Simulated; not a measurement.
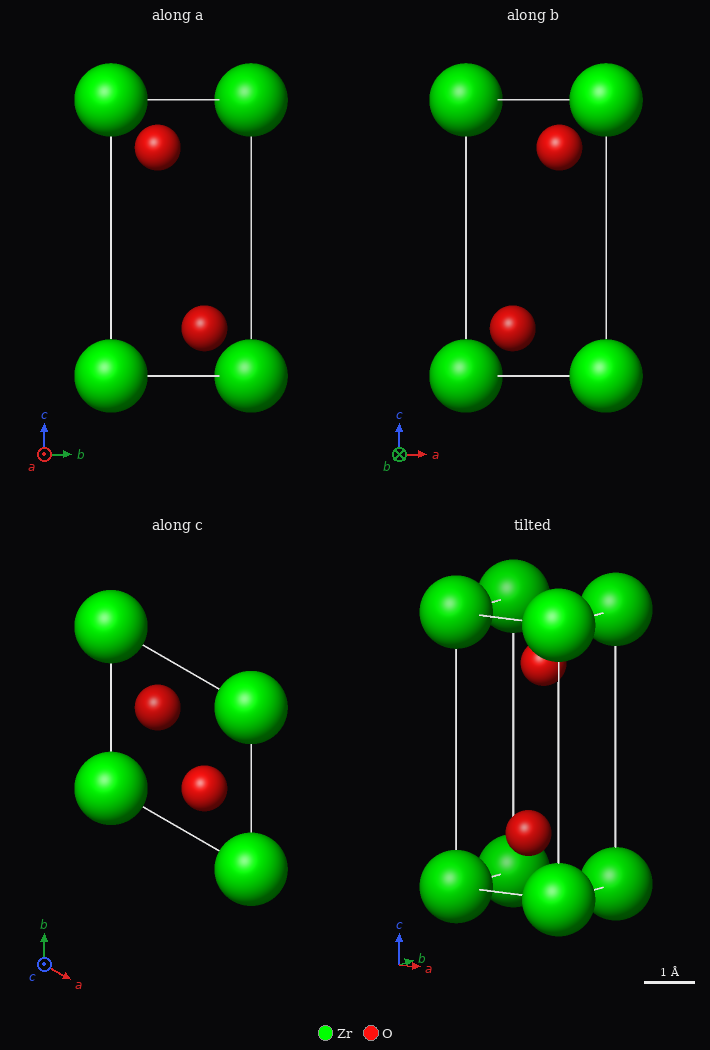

An orthographic spheres-only view of the structure, along the a axis, along the b axis, along the c axis and slightly off an axis. Atoms at the boundary of the conventional unit cell (the box) are drawn once for each face, edge or corner they touch.

Lattice parameters: a = 3.2764 Å, b = 3.2764 Å, c = 5.5901 Å, α = 90.000°, β = 90.000°, γ = 120.000°.

Give the structure in the form of a CIF in P1 with every atom of the cell, with free fractional coordinates to two decimals.

Answer.
```cif
data_structure
_symmetry_space_group_name_H-M 'P 1'
_symmetry_Int_Tables_number 1
_cell_length_a 3.2764
_cell_length_b 3.2764
_cell_length_c 5.5901
_cell_angle_alpha 90.000
_cell_angle_beta 90.000
_cell_angle_gamma 120.000
_cell_volume 51.97
loop_
_atom_site_label
_atom_site_type_symbol
_atom_site_fract_x
_atom_site_fract_y
_atom_site_fract_z
_atom_site_occupancy
Zr1 Zr 0.00 0.00 0.00 1
O1 O 0.3333 0.6667 0.17 1
O2 O 0.6667 0.3333 0.83 1
```

Origin of the cell: a structure type filled with these elements by a generator (whether the compound takes this form wasn't checked). Earlier steps of the study may have refined or changed the cell and positions. A calculation with the program used it as input.

Run time: the HSE06 single point behind this (3 atoms in its input) took 28 s (wall time) on 2 threads of Arm Neoverse V1, with a peak memory of 1.3 GiB. The command was `dft run input.yaml --threads 2 --pin off --max-ram 2662MiB --backend cpu --events-out ev --progress --plain --runs-dir out`. The host was shared, and the program was a development build.
